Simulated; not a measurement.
# ScTe: single-point calculation

ScTe (P6₃/mmc, 4 atoms in the cell), computed with DFT, PBE, plane waves, PAW, no spin polarisation.

The structure was built on a prototype by a generator; it need not be a known phase.

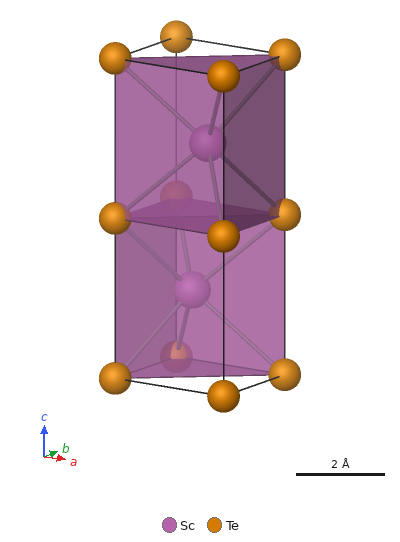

The structure (polyhedral view of the cell of the calculation, seen slightly off an axis; polyhedra are completed across the faces of the cell). An atom can appear more than once, as a periodic image.

Input file
```yaml
crystal:
  lattice:
    - [3.933322455029, 9.749756614202e-11, 0.0]
    - [-1.966661227599, 3.406357167282, 0.0]
    - [0.0, 0.0, 7.396639244798]
  atoms:
    - { symbol: Sc, position: [0.3333333333333, 0.6666666666667, 0.25] }
    - { symbol: Sc, position: [0.6666666666667, 0.3333333333333, 0.75] }
    - { symbol: Te, position: [-1.555093258794e-35, -1.294158034335e-35, -4.239067957633e-35] }
    - { symbol: Te, position: [-5.928780976636e-35, -2.783189286122e-35, 0.5] }
basis:
  ecutwfc: 420
  ecutrho_ratio: 4
kpoints:
  mp_grid: { grid: [6, 6, 4], shift: [0.5, 0.5, 0.5] }
hamiltonian:
  xc: pbe
scf:
  occupations: { method: gaussian, width: 0.05 }
  lower_state_search: light
output:
  forces: true
  stress: true
```

Run on 4 threads of Arm Neoverse V1, 24 GiB of memory available, shared host.

Launched with:
```bash
dft run input.yaml --threads 4 --pin off --max-ram 8192MiB --backend cpu --events-out ev --progress --plain --runs-dir out
```

Log
```
Warning: crystal.symmetry: narrowed to the stabiliser of the k-point mesh — unitary ops 24 → 8; excluded 16 operations that carry a point of the 6×6×4 mesh (shift [0.5, 0.5, 0.5]) off the mesh (the run samples exactly the mesh kpoints.mp_grid names, as under crystal.symmetry.detect: false, and its converged state has the mesh's symmetry, not the crystal's; ε∞, the Born charges and the force constants of a linear response (`dielectric:` by the response, `phonons.method: dfpt`) are averaged over those of the crystal's operations that the state keeps within a tolerance, where `mesh_tensors`, `unaveraged_element` or `gamma_mean_max_change_ev_ang2` stands beside them; a row that `dielectric.field_direction` solves alone is averaged likewise, with nothing beside; a Γ-centred mesh of equal divisions is mapped onto itself by every operation and keeps the whole group, as does a half-shifted one under kpoints.further_shifts: images)
Engine: dft, aarch64-unknown-linux-gnu
Pseudopotentials: kind: paw
Pseudopotential: Sc, paw, valence charge 11, recommended cutoff 420 eV (normal), Sc.paw
Pseudopotential: Te, paw, valence charge 16, recommended cutoff 420 eV (normal), Te.paw
Functional definition: PBE
  parameter kappa = 0.804
  parameter beta = 0.06672455060314922
  exchange = pbe_x(kappa = kappa, mu = beta*pi^2/3)
  correlation = pbe_c(beta = beta)
Crystal: 4 atoms, lattice volume = 99.102 Å³
Basis set: ecut = 420 eV, 1933 PW (Γ), exchange–correlation on 54×54×100 points (8 copies of the dense FFT grid, shifted against one another)
Bands: 31, of which v1, the nominal top of the filled ones, is band 27 counted from 1 (26 counted from 0)
Symmetry: 8 space group operations
k-points: 24 of 144
Non-local potential: Sc, projectors of the file, l = 0: 3, l = 1: 2, l = 2: 3, l = 3: 1
Non-local potential: Te, projectors of the file, l = 0: 2, l = 1: 2, l = 2: 2, l = 3: 2
PAW form: soft (Blöchl's): semilocal exchange-correlation on the pseudo side does not see the compensation charge
PAW one-centre angular grid: Sc, 590 points (default); XC on 64 Gauss nodes
PAW one-centre angular grid: Te, 590 points (default); XC on 64 Gauss nodes
Initial density: superposition of atomic densities (neutral atoms: chi_scale 0, normalization atom), corrected by the library's trained network
Initial wavefunctions: pseudopotential atomic-orbital guess
Functional: x = pbe(κ = 0.804, μ = 0.2195149727645171), c = pbe(β = 0.06672455060314922)
SCF iter   1: F=—  HF=-18235.635699 eV  |F-HF|=—  |Δ(HF+E_count)|=         —  Δρ=3.34e-3  dr2=1.26e-2  ethr=1.77e-3  ⟨swp⟩=6.0  Hψ=3213  notcnv=0
preconditioner: auto → Resta (q_TF=auto, 2.466 Å⁻¹)  ε∞=7.3  [insulator: Δε(μ)=0.066 eV  Ē_g=6.298 eV  σ=0.050 eV  W_gap=0.64  n_scr=22 (ndim 8)  ℏωp=15.8 eV  f_vac=0.000  D(μ)=2.35/eV (n_scr^D=22)  ε∞_Penn≈7.3]
SCF iter   2: F=—  HF=-18235.633324 eV  |F-HF|=—  |Δ(HF+E_count)|=   2.37e-3  Δρ=1.65e-3  dr2=3.08e-3  ethr=2.33e-5  ⟨swp⟩=2.9  Hψ=1611  notcnv=0  defer=1
SCF iter   3: F=—  HF=-18235.633227 eV  |F-HF|=—  |Δ(HF+E_count)|=   9.73e-5  Δρ=5.72e-4  dr2=4.89e-4  ethr=5.70e-6  ⟨swp⟩=2.7  Hψ=948  notcnv=0  defer=1
SCF iter   4: F=—  HF=-18235.633171 eV  |F-HF|=—  |Δ(HF+E_count)|=   5.62e-5  Δρ=1.50e-4  dr2=4.03e-5  ethr=9.06e-7  ⟨swp⟩=2.7  Hψ=1224  notcnv=0  defer=1
SCF iter   5: F=—  HF=-18235.633167 eV  |F-HF|=—  |Δ(HF+E_count)|=   3.63e-6  Δρ=4.75e-5  dr2=1.90e-6  ethr=7.46e-8  ⟨swp⟩=2.0  Hψ=921  notcnv=0  defer=1
SCF iter   6: F=-18235.633168 eV  HF=-18235.633168 eV  |F-HF|=1.90e-8  |Δ(HF+E_count)|=   8.71e-7  Δρ=9.28e-6  dr2=9.43e-8  ethr=1.85e-10  ⟨swp⟩=3.2  Hψ=2946  notcnv=0
SCF 1 converged in 6 iterations: F = -18235.633168 eV  dr2 = 9.43e-8
  greatest PAW one-centre occupation: 0.998 electrons in one spin orbital (limit 2), on the Te atom at site 2 (counted from 0), in its partial waves of l = 2
SCF converged after 6 iterations
Free energy (F): -18235.633168 eV
Harris-Foulkes:  -18235.633168 eV  (|F-HF|=1.90e-8)
Internal energy: -18235.630348 eV  (E = F + TS)
E sigma→0 (E₀):  -18235.631758 eV
Entropy (-TS):   -0.002820 eV (-0.705 meV/atom)
Fermi energy:    12.063940 eV
--- Per-component energies (eV) ---
  E_band       = -744.761472
  E_kinetic    = 889.931719
  E_local      = -3823.411257  (includes V_loc(G=0)·N_el)
  E_nonlocal   = -452.527592
  E_hartree    = 2054.411177
  E_xc         = -460.938248
  E_vxc        = -471.806213  (∫ρ·V_xc dr)
  E_paw        = -11237.941808  (= ΣΔE_a)
  E_vpaw       = -995.769817  (= ΣTr[D̂ρ^β])
  E_aug_tail   = -0.000414  (compensation charges beyond the density's cutoff)
  E_ewald      = -5205.153925
  E_smearing   = -0.002820  (= −TS)
  E_closure    = -0.000000  (closes the sum)
  Σ components = -18235.633168   (vs F -18235.633168, Δ=0.00e0)
--- Forces (eV/Å), atoms counted from 1 ---
  atom   1  Sc    -0.01862167     0.01075123     0.00000000
  atom   2  Sc     0.01862167    -0.01075123     0.00000000
  atom   3  Te     0.00000000     0.00000000    -0.00000000
  atom   4  Te     0.00000000     0.00000000     0.00000000
  max |Σ_I F_I| component: 6.94e-18 eV/Å
--- Stress (GPa, compression-positive) ---
        2.522509       0.063221       0.000000
        0.063221       2.595511       0.000000
        0.000000       0.000000       3.238578
  P = ⅓ Tr σ = 2.7855 GPa (27.855 kbar)
```

Summary

```json
{"quantity": "outcome", "value": "converged"}
{"quantity": "space group (tolerance 0.01 Å)", "value": "P6₃/mmc (194)"}
{"quantity": "electrons treated", "value": "54"}
{"quantity": "free energy", "value": "−18235.6332 eV"}
{"quantity": "Fermi energy", "value": "12.064 eV"}
{"quantity": "pressure", "value": "2.79 GPa"}
{"quantity": "largest force (length of the vector)", "value": "0.022 eV/Å"}
{"quantity": "wall time", "value": "1.3 s (CPU time 4.5 s)"}
{"quantity": "peak memory", "value": "0.43 GiB"}
```

Remarks

Settings chosen away from the usual ones: scf.lower_state_search = "light", kpoints.mp_grid.shift = [0.5, 0.5, 0.5]. Warnings of the run: the k-point mesh lowers the symmetry that the run can use.
